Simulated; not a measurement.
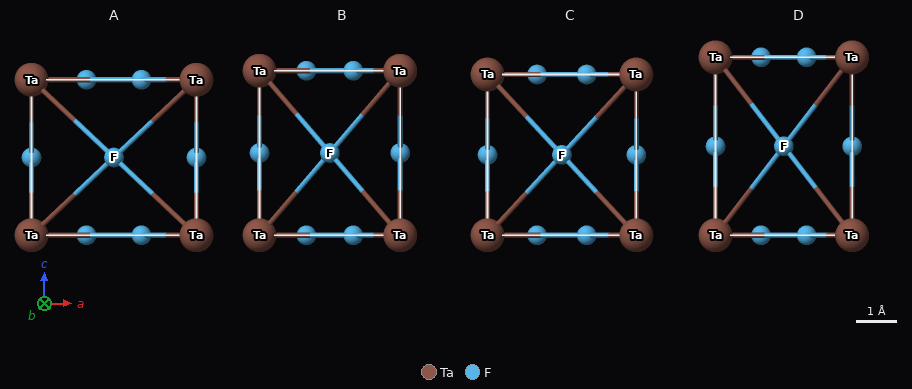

4 geometries from one relaxation of a crystal of TaF5 (a generated structure, set up in P6/mmm) (coarse preliminary run), in shuffled order. A ball-and-stick model of the cell of the calculation, seen along the b axis.

Level of theory: DFT PBE, scalar-relativistic, plane waves, PAW. Settings: plane-wave cutoff 420 eV; k-point mesh 6 × 6 × 4; occupations gaussian; smearing width 0.1 eV; collinear spin; cell and atoms relaxed; force threshold 0.04 eV/Å; at most 70 steps.

> Order the frames from highest to lowest energy.

A, C, B, D. They are steps 0, 2, 3, 12, at +729 meV per atom, +211 meV per atom, +48.5 meV per atom relative to the last. The atoms keep their places relative to the cell (all moves are under 0.005 Å). The drawn cell changes as follows: a = b 4.853 → 4.020 Å (−17.1 %), c 3.963 → 4.534 Å (+14.4 %); the volume changes by −21.5 %. Near-neighbour distances that change, for instance: F–Ta 2.802 → 2.321 Å, F–Ta 3.133 → 3.030 Å. The space group stays P6/mmm (No. 191). After 9 accepted moves (12 points after the start) the energy has fallen by 729 meV per atom. All forces vanish by symmetry, so only the cell relaxes. Pressure: −18.65 GPa at the start and 0.06 GPa at the end. The SCF was repeated 3 times at an unchanged geometry on a basis and grid sized afresh for the cell, which shifted the energy by 8.2 meV per atom at most. The run took 3.2 min on 1 thread of Intel(R) Xeon(R) Processor @ 2.50GHz (Skylake/Cascade Lake), on a shared host, peak memory 0.43 GiB.

Limits of the set-up: the k-point mesh is coarse for a cell with partly filled bands.
